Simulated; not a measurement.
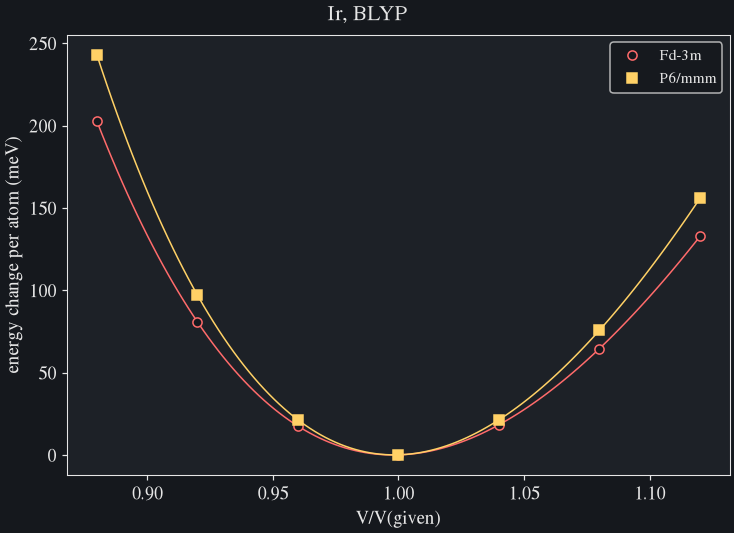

Caption: Energy change per atom against V/V(given), with one curve for each structure, for Ir. Each energy curve has its own zero, so the curves don't rank the structures.

Settings that differ: Fd-3m: k mesh 11×11×11; P6/mmm: k mesh 9×9×13; V(given) differs: Fd-3m 22.64 Å³/atom, P6/mmm 15.76 Å³/atom.

The fitted equilibrium volumes, smallest first, are P6/mmm 15.74, Fd-3m 22.59 Å³/atom. The fitted bulk moduli, smallest first, are Fd-3m 159, P6/mmm 271 GPa.

Calculation: plane-wave DFT, scalar-relativistic PAW made under PBE with cores redone for the functional, no dispersion; the given relaxed cell is scaled uniformly, energy at zero smearing counts from the unscaled cell, pressure at the given Fermi-Dirac smearing is positive in compression. Level: BLYP, no spin polarisation.

wave cutoff 420 eV; smearing width 0.1 eV.

Cost: 14 timed runs behind this (BLYP equation of state) took 1.3 to 2.5 s of wall time each (median 1.7 s), on 2 threads of Intel Xeon 6975P-C (Granite Rapids) or Intel Xeon Platinum 8259CL (Skylake/Cascade Lake). Shared hosts; development build.
